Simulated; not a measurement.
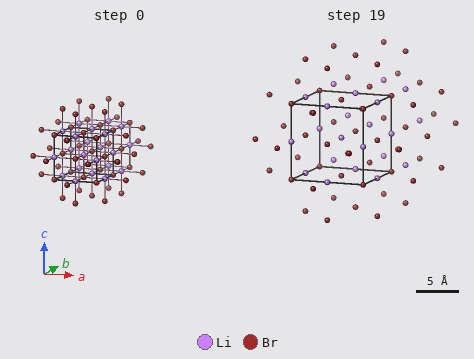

The structure of solid LiBr (a generated structure, set up in Fm-3m) before (left) and after (right) a relaxation, at one scale.

The picture is a ball-and-stick view of the conventional cell (4 times the calculation's cell), repeated 1 × 2 × 1 with one cell outlined, seen slightly off an axis. Lengths and directions refer to the drawn axes.

Level of theory: DFT PBE, scalar-relativistic, plane waves, PAW; settings changed.

The input:
```yaml
crystal:
  lattice:
    - [0.0, 2.7556943316, 2.7556943316]
    - [2.7556943316, 0.0, 2.7556943316]
    - [2.7556943316, 2.7556943316, 0.0]
  atoms:
    - { symbol: Li, position: [0.5, 0.5, 0.5] }
    - { symbol: Br, position: [0.0, 0.0, 0.0] }
basis:
  ecutwfc: 420
kpoints:
  mp_grid: { grid: [8, 8, 8] }
hamiltonian:
  xc: pbe
scf:
  occupations: { method: fermi_dirac, width: 2.0 }
  max_iter: 50
output:
  forces: true
  eigenvalues: true
  stress: true
relax:
  adjacent_minimum: "off"
  f_tol: 0.01
  max_steps: 80
  cell: { stress_tol: 0.05 }
```

Launched with:
```bash
dft run input.yaml --threads 1 --pin off --max-ram 2560MiB --backend cpu --events-out ev --progress --plain --runs-dir out
```

Q: What changed between the two?

A: The run was cut off at its time limit before the relaxation converged, so the last structure is only a point on the way. The input was poor on purpose: a smearing of electronvolts. After 17 accepted moves (19 points after the start) the energy has fallen by 1.865 eV per cell of the calculation. All forces vanish by symmetry, so only the cell relaxes. The pressure goes from 8.69 to 0.71 GPa. The SCF was repeated twice at an unchanged geometry on a basis and grid sized afresh for the cell, which shifted the energy by 0.154 eV per cell of the calculation at most. No atom moves by more than 0.005 Å relative to the cell. The volume changes by +393.1 %, with a = b = c 5.511 → 9.381 Å (+70.2 %). Near-neighbour distances that change, for instance: Li1–Br2 2.756 → 4.691 Å. Near contacts open: Li1–Br2 (2.76 → 4.69 Å). The space group stays Fm-3m (No. 225). Cost: 45 s on 1 thread of Arm Neoverse V2, with other jobs on the host, peak memory 0.42 GiB.
